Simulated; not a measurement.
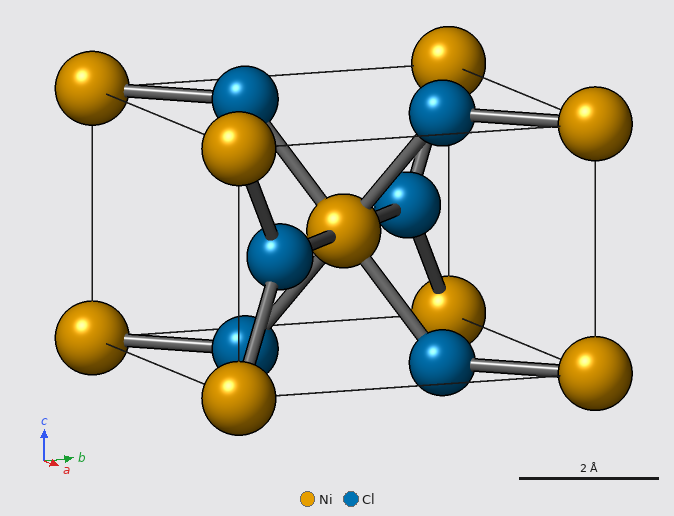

This ball-and-stick model is shown slightly off an axis. The outline marks the conventional unit cell. Cell: a = 5.55 Å, b = 5.55 Å, c = 3.65 Å, α = 90.00°, β = 90.00°, γ = 90.00°.

Origin: a generated cell, made by putting these elements into a known structure type (the compound may or may not exist in this form); unrelaxed. It went into a calculation with the program.

**Give a description of the structure.**

This is NiCl₂. The structure has P4_2/mnm (No. 136) symmetry and a primitive tetragonal lattice. Prototype: rutile. The cell comprises 2 formula units: 2 Ni, 4 Cl. Each Ni has six Cl in a distorted octahedral arrangement at about 2.4 Å. Around each Cl lie three Ni at about 2.4 Å. The bonds build a three-dimensional framework.

Theory: DFT, PAW plane waves, r2SCAN. Numerical settings: a basis cut at 500 eV, k-point mesh 4×4×7, Gaussian smearing of 0.044 eV, collinear spins.

**Which atoms carry magnetic moments in this run, and how do they order?**

The state reached is antiferromagnetic. Sizes: Ni 1.6 μB; net moment 0.0 μB in the run's cell of 6 atoms.

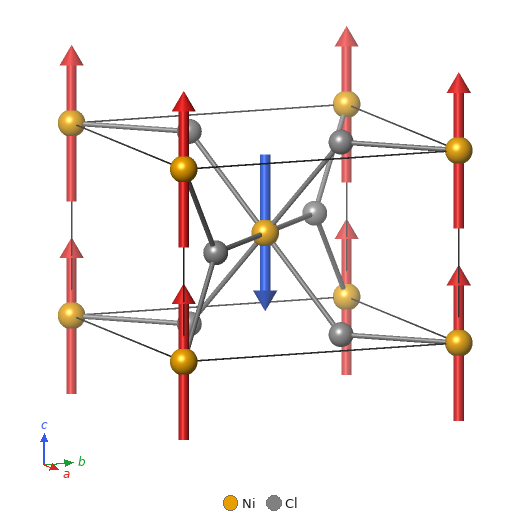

Site moments above 0.25 μB as arrows, small induced ones on non-metal atoms left out (red along the largest or up, blue against, purple across). The run's cell of 6 atoms is drawn.

**What is the electronic character?**

A semiconductor at this level, with a gap of 1.83 eV on the k-mesh.

**Give the Bader charge of each element.**

Ni +1.14 e; Cl -0.57 e.

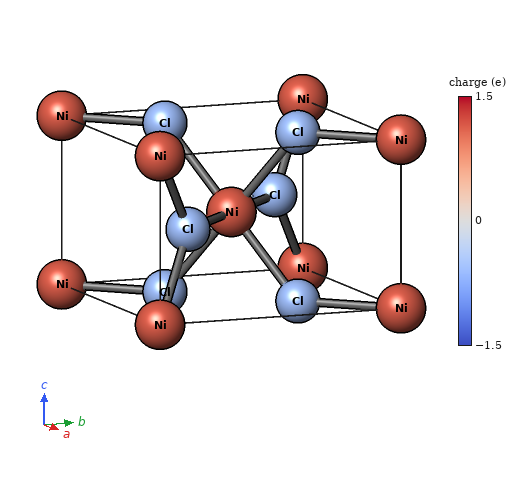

The atoms coloured by those charges. The run's cell of 6 atoms is drawn.

**Has the structure come to rest?**

No. The largest force is 0.05 eV/Å, on Cl. The pressure is 0.8 GPa. The stress isn't hydrostatic: its largest component is 1.8 GPa in size.

The run behind this (6 atoms in its input) needed 3.6 min (wall time) on one thread (processor not recorded). The program was a development build.
